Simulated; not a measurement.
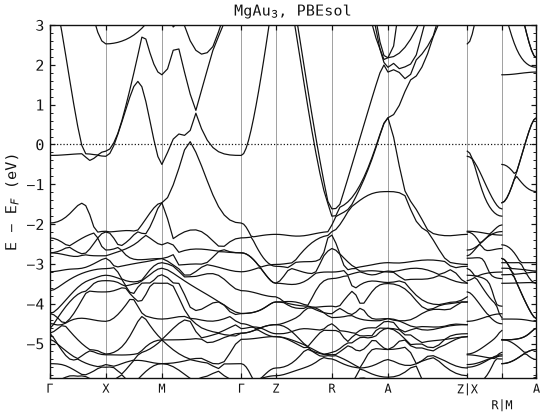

Band structure of MgAu$_{3}$, space group P4/mmm (No. 123), 4 atoms in the cell. Computed with an electronic-structure code: DFT PBEsol, scalar-relativistic, plane waves, PAW, no spin polarisation, 14×14×8 k mesh, 420 eV cutoff. Energies are counted from the Fermi level.

A metal: 3 bands cross the Fermi level along this path. Bands cross the Fermi level on Γ–X, X–M, M–Γ, Γ–Z, Z–R, R–A, A–Z and M–A, and not on X–R.

The structure is an invented one, so it need not be a known or stable phase. The cell is at −6 GPa in this functional. Spin-orbit coupling is left out, which matters for Au.

The PBEsol single point behind this (4 atoms in its input) took 1.7 min of wall time on one thread of Intel Xeon Platinum 8375C (Ice Lake), with a peak memory of 0.83 GiB. The host was shared with other jobs. The program was a development build.
